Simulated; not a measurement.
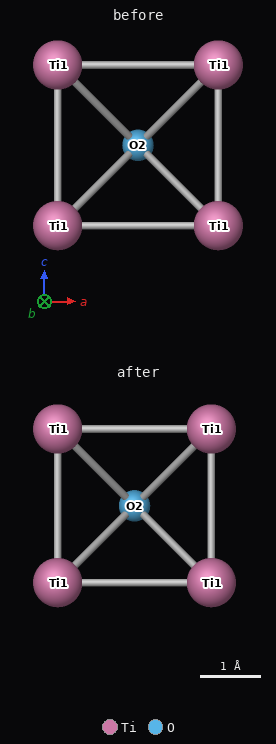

The structure of crystalline TiO (a generated structure, set up in Pm-3m) before (top) and after (bottom) a relaxation, at one scale.

A ball-and-stick model of the cell of the calculation, seen along the b axis.

The run lets cell and atoms move.

These are results of Kohn-Sham DFT of a periodic cell, HSEsol, built-in PAW, not measurements.

Input
```yaml
crystal:
  lattice:
    - [2.70834008, 0.0, 0.0]
    - [0.0, 2.70834008, 0.0]
    - [0.0, 0.0, 2.70834008]
  atoms:
    - { symbol: Ti, position: [0.0, 0.0, 0.0] }
    - { symbol: O, position: [0.5, 0.5, 0.5] }
hamiltonian:
  xc:
    exchange: hjs_pbesol
    correlation: pbesol
    exx: { coeff: 0.25, omega: 0.207 }
  pseudopotentials: { kind: paw }
kpoints:
  mp_grid: { grid: [5, 5, 5] }
scf:
  occupations: { method: fermi_dirac, width: 0.05 }
output:
  forces: true
  stress: true
  eigenvalues: true
relax:
  f_tol: 0.01
  max_steps: 40
  cell: { stress_tol: 0.05 }
```

Run as
```bash
dft run input.yaml --threads 2 --pin off --max-ram 5632MiB --backend cpu --events-out ev --progress --plain --runs-dir out
```

Summarise the run.

Answer. After 4 accepted moves (6 points after the start) the energy has fallen by 117 meV per atom. All forces vanish by symmetry, so only the cell relaxes. The pressure goes from −26.83 to 0.00 GPa. The SCF was repeated twice at an unchanged geometry on a basis and grid sized afresh for the cell, which shifted the energy by 2.1 meV per atom at most. The atoms keep their places relative to the cell (all moves are under 0.005 Å). The volume changes by −12.5 %, with a = b = c 2.708 → 2.591 Å (−4.3 %). Some distances before and after: Ti1–Ti1 2.708 → 2.591 Å, Ti1–O2 2.345 → 2.244 Å. The space group stays Pm-3m (No. 221). Cost: 44 s on 2 threads of Arm Neoverse V1, with other jobs on the host, peak memory 0.62 GiB.

Limits of the set-up: the k-point mesh may be coarse for a cell with partly filled bands.
